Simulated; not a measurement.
**C: single-point calculation**

C (Im-3m, 1 atom in the cell), computed with DFT, PBE, PAW with the program's default frozen-core files, scalar-relativistic, no spin polarisation.

Its volume is 0.85 times that of the source entry. It belongs to a series of runs on one base structure; here: volume scaled by 0.85, PAW files. Figures and captions count atoms from 1; the log counts them from 0 in places.

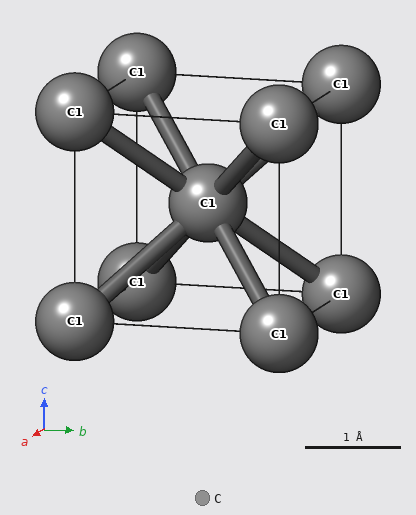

**Figure 1.** The input geometry (ball-and-stick view of the cell 2 times as large as that of the calculation, set on its symmetry axes, seen slightly off an axis; atoms are numbered from 1 in the order of the input).

## Key numbers

```json
{"quantity": "outcome", "value": "converged"}
{"quantity": "space group (tolerance 0.01 Å)", "value": "Im-3m (229)"}
{"quantity": "electrons treated", "value": "4"}
{"quantity": "free energy", "value": "−246.4743 eV"}
{"quantity": "Fermi energy", "value": "14.467 eV"}
{"quantity": "pressure", "value": "41.92 GPa"}
{"quantity": "largest force (length of the vector)", "value": "under 0.001 eV/Å"}
{"quantity": "hardware", "value": "1 thread of Arm Neoverse V2, 112 GiB of memory available, shared host"}
{"quantity": "wall time", "value": "1.8 s"}
{"quantity": "peak memory", "value": "0.27 GiB"}
```

## Notes

The cell is under a pressure of 42 GPa at this level, so it is not at its equilibrium volume.

## The input
```yaml
crystal:
  lattice:
    - [-1.1244585367, 1.1244585367, 1.1244585367]
    - [1.1244585367, -1.1244585367, 1.1244585367]
    - [1.1244585367, 1.1244585367, -1.1244585367]
  atoms:
    - { symbol: C, position: [0.0, 0.0, 0.0] }
kpoints:
  mp_grid: { grid: [25, 25, 25] }
scf:
  occupations: { method: fermi_dirac, width: 0.1 }
hamiltonian:
  xc: pbe
  pseudopotentials: { kind: paw }
output:
  forces: true
  stress: true
  eigenvalues: true
  populations: true
  write_density: true
  write_potential: true
  elf: true
  volumetric_format: npy
```

Launched with:
```bash
dft run input.yaml --threads 1 --pin off --max-ram 2048MiB --backend cpu --events-out ev --progress --plain --runs-dir out
```

## Output
```
Engine: dft, aarch64-unknown-linux-gnu
Pseudopotentials: kind: paw
Pseudopotential: C, paw, valence charge 4, recommended cutoff 420 eV (normal), C.paw
Functional definition: PBE
  parameter kappa = 0.804
  parameter beta = 0.06672455060314922
  exchange = pbe_x(kappa = kappa, mu = beta*pi^2/3)
  correlation = pbe_c(beta = beta)
Crystal: 1 atoms, lattice volume = 5.687 Å³
Basis set: ecut = 420 eV, 135 PW (Γ), exchange–correlation on 30×30×30 points (8 copies of the dense FFT grid, shifted against one another)
Bands: 6, of which v1, the nominal top of the filled ones, is band 2 counted from 1 (1 counted from 0)
Symmetry: 48 space group operations
Space group: Im-3m (ITA 229), of the structure as read, at distance tolerance 1.8e-5 Å
k-points: 455 of 15625
Non-local potential: C, projectors of the file, l = 0: 2, l = 1: 2, l = 2: 1
PAW form: soft (Blöchl's): semilocal exchange-correlation on the pseudo side does not see the compensation charge
PAW one-centre angular grid: C, 110 points (default); XC on 64 Gauss nodes
Initial density: superposition of atomic densities (neutral atoms: chi_scale 0, normalization atom), corrected by the library's trained network
Initial wavefunctions: pseudopotential atomic-orbital guess
Functional: x = pbe(κ = 0.804, μ = 0.2195149727645171), c = pbe(β = 0.06672455060314922)
SCF iter   1: F=—  HF=-246.474070 eV  |F-HF|=—  |Δ(HF+E_count)|=         —  Δρ=3.28e-3  dr2=1.84e-4  ethr=1.77e-3  ⟨swp⟩=4.9  Hψ=21058  notcnv=0
preconditioner: auto → none  [metal: Δε(μ)=0.033 eV  Ē_g=23.911 eV  σ=0.100 eV  W_gap=0.08  n_scr=0 (ndim 8)  ℏωp=31.1 eV  f_vac=0.000  D(μ)=0.31/eV (n_scr^D=0)]
SCF iter   2: F=—  HF=-246.474238 eV  |F-HF|=—  |Δ(HF+E_count)|=   1.67e-4  Δρ=1.63e-3  dr2=4.40e-5  ethr=4.59e-6  ⟨swp⟩=1.2  Hψ=6529  notcnv=0
SCF iter   3: F=—  HF=-246.474329 eV  |F-HF|=—  |Δ(HF+E_count)|=   9.13e-5  Δρ=2.06e-4  dr2=1.32e-6  ethr=1.10e-6  ⟨swp⟩=2.4  Hψ=3535  notcnv=0
iter 4 did not close the SCF: its close was put off for the readings that it lacked (scf_convergence_deferred on its scf_iter line)
SCF iter   4: F=-246.474328 eV  HF=-246.474328 eV  |F-HF|=2.08e-8  |Δ(HF+E_count)|=   4.89e-7  Δρ=2.78e-5  dr2=1.25e-8  ethr=3.31e-8  ⟨swp⟩=2.0  Hψ=3508  notcnv=0
iter 5 did not close the SCF: its close was put off for the readings that it lacked (scf_convergence_deferred on its scf_iter line)
SCF iter   5: F=-246.474328 eV  HF=-246.474328 eV  |F-HF|=1.48e-10  |Δ(HF+E_count)|=   2.20e-8  Δρ=3.87e-6  dr2=4.60e-10  ethr=3.13e-10  ⟨swp⟩=2.0  Hψ=3543  notcnv=0
SCF iter   6: F=-246.474328 eV  HF=-246.474328 eV  |F-HF|=3.55e-12  |Δ(HF+E_count)|=  1.08e-10  Δρ=5.57e-7  dr2=1.00e-11  ethr=1.15e-11  ⟨swp⟩=3.4  Hψ=10005  notcnv=0
SCF 1 converged in 6 iterations: F = -246.474328 eV  dr2 = 1.00e-11
  greatest PAW one-centre occupation: 0.723 electrons in one spin orbital (limit 2), on the C atom at site 0 (counted from 0), in its partial waves of l = 0
```

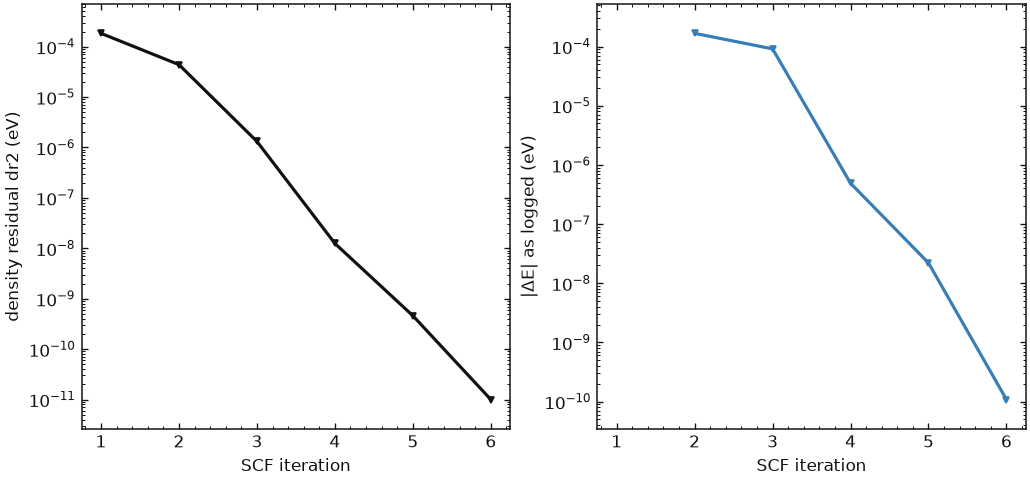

**Figure 2.** Convergence of the self-consistent field: density residual dr2 and size of the energy change against the SCF iteration. The residual falls at every step.

```
SCF converged after 6 iterations
Free energy (F): -246.474328 eV
Harris-Foulkes:  -246.474328 eV  (|F-HF|=3.55e-12)
Internal energy: -246.464079 eV  (E = F + TS)
E sigma→0 (E₀):  -246.469204 eV
Entropy (-TS):   -0.010249 eV (-10.249 meV/atom)
Fermi energy:    14.467339 eV
--- Per-component energies (eV) ---
  E_band       = 25.192225
  E_kinetic    = 84.024037
  E_local      = -30.712402  (includes V_loc(G=0)·N_el)
  E_nonlocal   = 28.372966
  E_hartree    = 3.739813
  E_xc         = -47.817480
  E_vxc        = -59.311931  (∫ρ·V_xc dr)
  E_paw        = -97.657127  (= ΣΔE_a)
  E_vpaw       = -4.660061  (= ΣTr[D̂ρ^β])
  E_aug_tail   = 0.000002  (compensation charges beyond the density's cutoff)
  E_ewald      = -186.413886
  E_smearing   = -0.010249  (= −TS)
  E_closure    = 0.000000  (closes the sum)
  Σ components = -246.474328   (vs F -246.474328, Δ=0.00e0)
--- Forces (eV/Å), atoms counted from 1 ---
  atom   1  C      0.00000000    -0.00000000    -0.00000000
  max |Σ_I F_I| component: 1.59e-32 eV/Å
--- Stress (GPa, compression-positive) ---
       41.921660      -0.000000       0.000000
        0.000000      41.921660       0.000000
        0.000000      -0.000000      41.921660
  P = ⅓ Tr σ = 41.9217 GPa (419.217 kbar)
--- Band table (eV; the first three rows and the last of 455) ---
  k-point 0: bands = ["-7.4709", "25.1195", "25.1195", "25.1195", "50.2987", "50.2987"]
  k-point 1: bands = ["-7.3914", "24.9291", "25.0003", "25.0975", "49.6524", "49.7019"]
  k-point 2: bands = ["-7.1532", "24.3273", "24.6451", "25.0262", "47.8350", "48.2500"]
  k-point 454: bands = ["12.1558", "12.5121", "12.5121", "17.1901", "26.5553", "26.7904"]
--- Löwdin populations: 1 site ---
  site symbol       q [e]
     0      C      3.9744
  spilling = 0.006390 (of n_electrons = 4.000000)
```

## File populations.tsv
```
# site	symbol	l	j	q
# orbitals = lowdin
# n_electrons = 4.000000
# spilling = 0.006390
0	C	0_2S	-	1.456536
0	C	1_2P	-	2.517903
```

## File rho_z.tsv
```
# z_ang	rho[e/angstrom^3]
# format = dft-planar-average/11
# lattice	-1.124458537	1.124458537	1.124458537
# lattice	1.124458537	-1.124458537	1.124458537
# lattice	1.124458537	1.124458537	-1.124458537
# sites	1
# site	6	0.000000000	0.000000000	0.000000000
0.000000	8.879914e-1
0.129841	8.750388e-1
0.259683	8.355473e-1
0.389524	7.709697e-1
0.519365	6.900536e-1
0.649206	6.085289e-1
0.779048	5.434062e-1
0.908889	5.075627e-1
1.038730	5.075627e-1
1.168572	5.434062e-1
1.298413	6.085289e-1
1.428254	6.900536e-1
1.558095	7.709697e-1
1.687937	8.355473e-1
1.817778	8.750388e-1
```

## File v_z.tsv
```
# z_ang	v_es[eV]	v_tot[eV]
# format = dft-planar-average/11
# xc	pbe
# density_cutoff_ev	1680
# datasets	C=:simpson_from_first_knot:soft
# lattice	-1.124458537	1.124458537	1.124458537
# lattice	1.124458537	-1.124458537	1.124458537
# lattice	1.124458537	1.124458537	-1.124458537
# sites	1
# site	6	0.000000000	0.000000000	0.000000000
0.000000	-7.763016e0	-2.300806e1
0.129841	-6.815752e0	-2.195243e1
0.259683	-4.223215e0	-1.905069e1
0.389524	-5.751956e-1	-1.495112e1
0.519365	3.462810e0	-1.039789e1
0.649206	7.166794e0	-6.175083e0
0.779048	9.799259e0	-3.093602e0
0.908889	1.100418e1	-1.620269e0
1.038730	1.100418e1	-1.620269e0
1.168572	9.799259e0	-3.093602e0
1.298413	7.166794e0	-6.175083e0
1.428254	3.462810e0	-1.039789e1
1.558095	-5.751956e-1	-1.495112e1
1.687937	-4.223215e0	-1.905069e1
1.817778	-6.815752e0	-2.195243e1
```

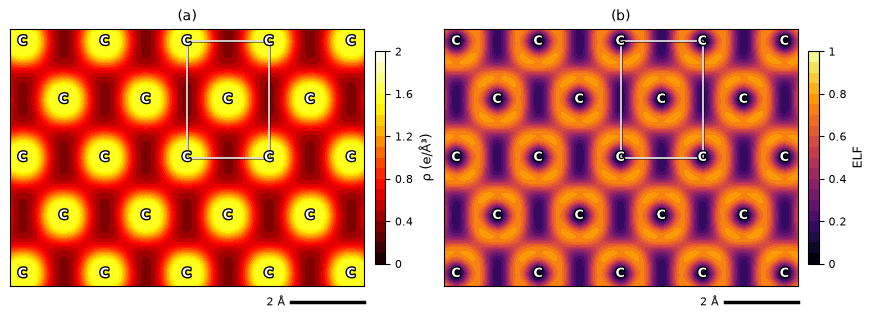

**Figure 3.** (a) valence charge density (pseudo); (b) ELF on the (101̄) plane of the conventional cell. The section cuts through C sites. Away from the nuclei the density in this plane falls to 0.35 e/Å³ at its lowest. In a PAW calculation such maps are meaningful between the atoms, not at the nuclei.

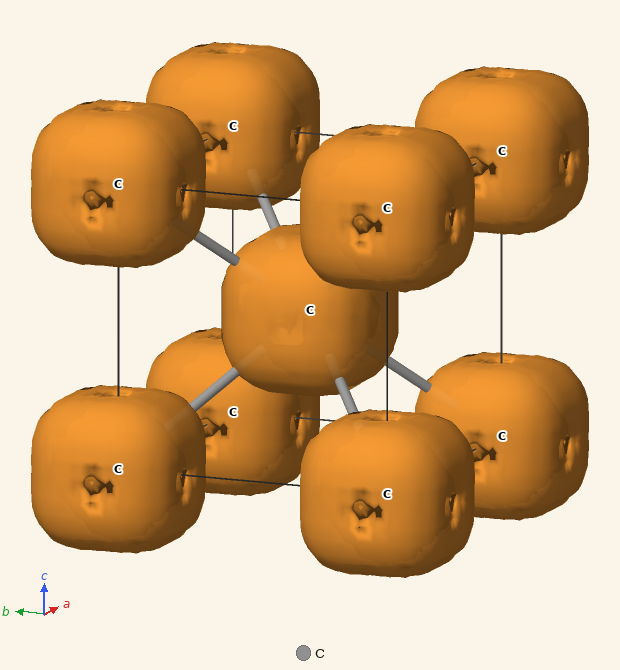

**Figure 4.** Isosurface of the ELF at 0.7 (orange), seen at an oblique angle. Core shells and regions of very low density are left out. Sticks mark near contacts. The outline is the cell set on symmetry axes.
